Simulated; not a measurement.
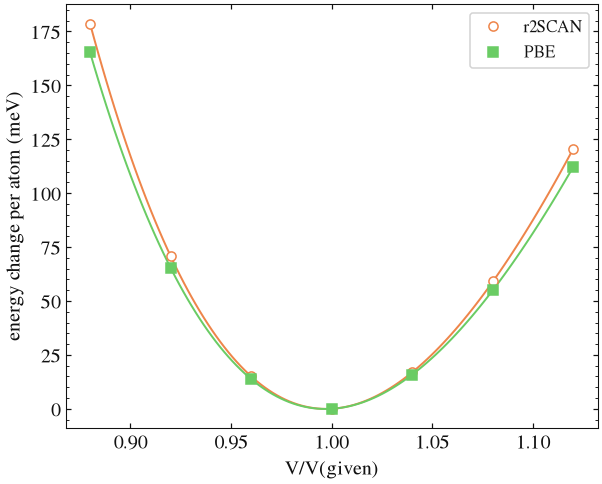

The figure shows the energy change per atom against V/V(given), with one curve for each functional, for Rh (space group Pm-3m).

How it was computed, with an electronic-structure code: plane-wave DFT, scalar-relativistic PAW made under PBE with cores redone for the functional, no dispersion; the given relaxed cell is scaled uniformly, energy at zero smearing counts from the unscaled cell, pressure at the given Fermi-Dirac smearing is positive in compression. All runs: no spin polarisation.

smearing width 0.1 eV; k mesh 14×14×14.

Settings that differ: r2SCAN: wave cutoff 500 eV; PBE: wave cutoff 420 eV; V(given) differs: r2SCAN 15.89 Å³/atom, PBE 16.33 Å³/atom.

> Order the curves by fitted bulk modulus, smallest first.

PBE 184, r2SCAN 203 GPa.

Time and hardware: 14 timed runs behind this needed 2.5 to 6.3 s of wall time each (median 3.8 s), on one thread of Intel Xeon Platinum 8259CL (Skylake/Cascade Lake). The hosts were shared, so the times are rough. The program was a development build.
